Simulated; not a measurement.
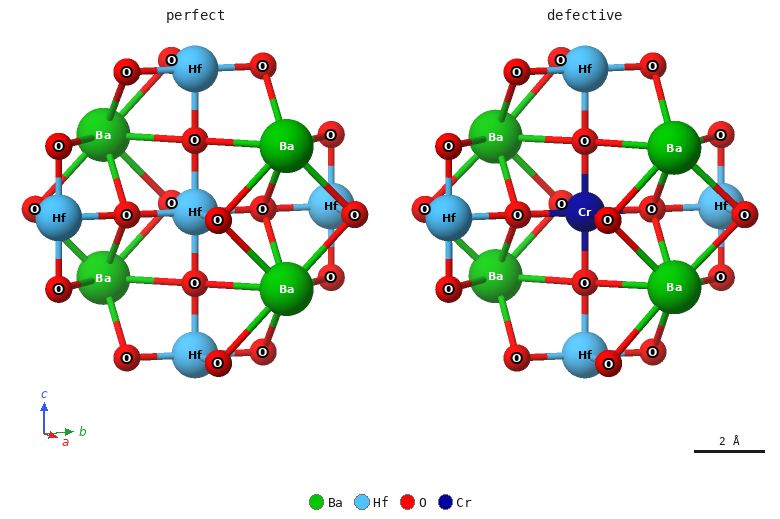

Left: perfect BaHfO3. Right: the same region with one point defect, after relaxing the atoms in a supercell of 40 sites. Style: ball-and-stick. Shown: the atoms within 5.4 Å of one point, in a slice 4.2 Å thick across the line of sight, slightly off an axis.

Method: DFT, PBEsol, PAW, plane waves. (plane-wave cutoff 420 eV; k-point mesh 1 × 1 × 1; mesh shifted by (0.25, 0.25, 0.25); collinear spin) Fermi-Dirac smearing of 0.01 eV. A uniform background neutralises the charged cell. The axes drawn are those of the host's conventional cell.

### Which defect is it?

A hafnium atom is replaced by chromium.

The charge state of the cell is −1.

### What does the relaxation do around it?

In the host the Hf atom has 6 O at 2.08 Å; the Cr atom ends with 6 O at 2.05 Å. Of the host's atoms, a barium atom moves furthest from its site, by 0.09 Å. The cell's net moment is 3.00 μB.

Limits of the set-up: the periodic images lie only 8.3 Å apart, so the values are limited by the cell's size; the cell is charged, on a uniform background, and energies carry no finite-size correction.

The PBEsol relaxation behind this (40 atoms in its input) took 4.8 s (wall time) on one NVIDIA GB200 GPU, with 8 threads of Arm Neoverse V2. Command: `dft run in.yaml --threads 8 --pin off --max-ram 118750MiB --runs-dir r --events-out ev --progress --plain --backend cuda --devices 0, --max-vram 170GiB`. The machine was shared, so the time is rough. The program was a development build.
